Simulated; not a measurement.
System: SnO₂.

Calculation: relaxed lattice of one prototype by several density functionals, zero stress, symmetry kept, spin-unpolarised plane waves.

- prototype: anatase host
- atoms in cell: 6
- periodic directions: 3

What does the calculation give for the volume per atom by functional? The cases: PBE; PBEsol; r2SCAN.

r2SCAN gives 13.598 Å³, PBEsol 13.745 Å³ and PBE 14.182 Å³. The lattice constant a, in Å, is 4.053 for PBE, 4.012 for PBEsol and 3.999 for r2SCAN. The lattice constant c, in Å, is 10.363 for PBE, 10.249 for PBEsol and 10.203 for r2SCAN.

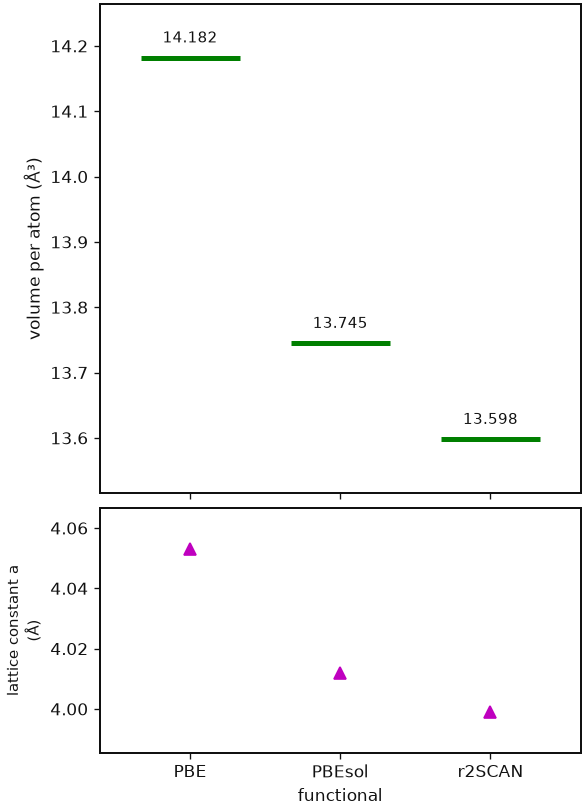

Cost: 3 timed runs behind this (inputs of 6 atoms) needed 22 to 51 s of wall time each, on 2 threads of AMD EPYC 7R13 (Zen 3). The machines were shared, and the program was a development build.
